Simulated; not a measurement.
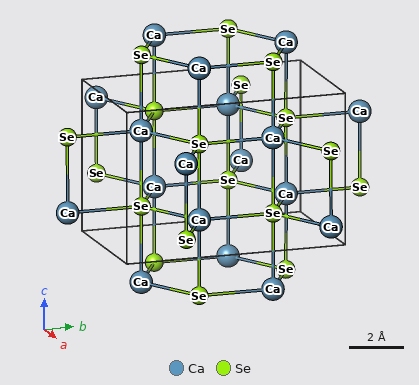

Structure drawing (ball-and-stick), viewed slightly off an axis. The frame is the conventional unit cell; atoms at its boundary are shown with their periodic copies. Atoms of adjacent cells appear where they bond to atoms in the box.

CaSe, space group Cmcm (No. 63), a = 5.156 Å, b = 8.670 Å, c = 5.876 Å, α = 90.00°, β = 90.00°, γ = 90.00°. The structure comes from a structure type filled with these elements by a generator (whether the compound takes this form wasn't checked). The cell was then strained or its atoms displaced on purpose. The program was used for an electronic-structure calculation on it.

This one geometry was computed with an electronic-structure code (DFT, plane waves, PAW) at three levels of theory: PBE, HSE06 and r2SCAN. It was relaxed with r2SCAN and then strained.

> How does the band gap change with the level of theory?

PBE: a gap of 2.51 eV, direct; r2SCAN: a gap of 2.96 eV, indirect; HSE06: a gap of 3.35 eV, direct.

> Collect the results in a table.

| level | cutoff (eV) | k-mesh of the run's cell | gap (eV) | pressure (GPa) |
| --- | --- | --- | --- | --- |
| PBE | 420 | 6×6×4 | 2.51 | -0.6 |
| HSE06 | 420 | 4×4×4 | 3.35 | -0.8 |
| r2SCAN | 500 | 6×6×4 | 2.96 | -1.1 |

Gaps are taken on the k-mesh, the band path or extra points of each run.

Wall times with 4 atoms in the input: PBE single point, 6.3 s; r2SCAN single point, 15 s; HSE06 single point, 2.6 min. They ran on 2 threads (processor not recorded). The times give a sense of scale, and aren't a controlled comparison. The program was a development build.
